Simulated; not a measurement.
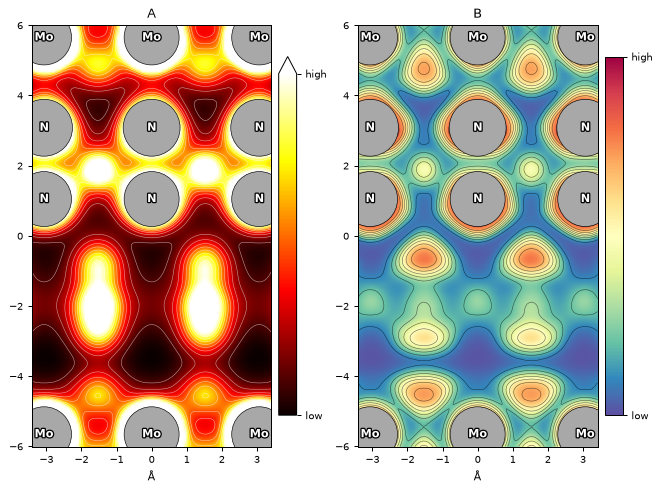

MoN2: 2 fields on the (010) plane of the conventional cell, with unlabelled colour scales. Grey discs cover the atomic cores.

Space group R3m; changed on purpose from its base cell (volume × 0.97, shape and atoms relaxed); computed pressure about 5 GPa in this cell; computed without spin polarisation.

Theory: DFT r2SCAN+D3(BJ), scalar-relativistic, plane waves, PAW.

Question: Match the panels to the quantities (electron localisation function and valence pseudo-density).

Answer: Panel A: valence pseudo-density. Panel B: electron localisation function.

Cost: the r2SCAN+D3(BJ) fixed-volume relaxation behind this (3 atoms in its input) took 3.1 min on 2 threads of Arm Neoverse V1, with a peak memory of 0.85 GiB. The host was shared, and the program was a development build.
